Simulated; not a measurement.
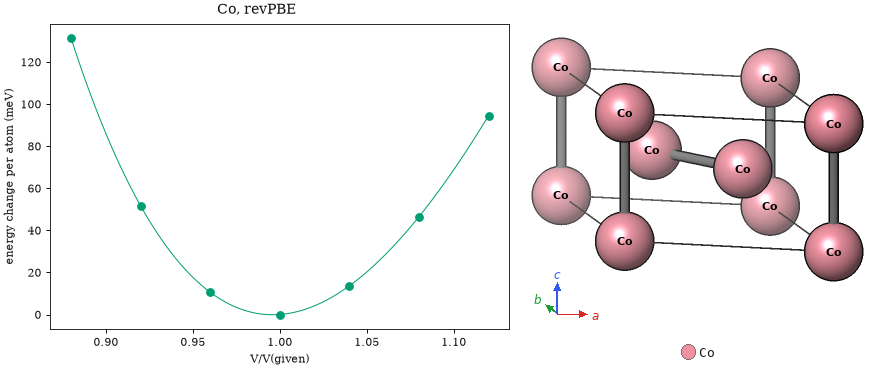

The plot gives the computed energy change per atom against V/V(given) for Co, space group P6/mmm (No. 191). The conventional cell is drawn beside the plot.

Cell as given: a = 3.932 Å, b = 3.932 Å, c = 2.411 Å, α = 90.00°, β = 90.00°, γ = 120.00°; 3 atoms.

Computed with an electronic-structure code: plane-wave DFT, scalar-relativistic PAW made under PBE with cores redone for the functional, no dispersion; the given relaxed cell is scaled uniformly, energy at zero smearing counts from the unscaled cell, pressure at the given Fermi-Dirac smearing is positive in compression. Level: revPBE, no spin polarisation.

wave cutoff 420 eV; smearing width 0.1 eV; k mesh 10×10×15.

V(given) is 10.76 Å³/atom.

> What equilibrium volume and bulk modulus follow from the curve?

A third-order Birch–Murnaghan fit gives V0 = 10.72 Å³/atom, B0 = 228 GPa and B′ = 4.8.

Keep in mind: held non-magnetic: a magnetic state may lie lower.

Time and hardware: 7 timed runs behind this (revPBE equation of state; inputs of 3 atoms) needed 1.4 to 2.7 s of wall time each (median 1.8 s), on 2 threads of Intel Xeon 6975P-C (Granite Rapids). The hosts were shared, so the times are rough. The program was a development build.
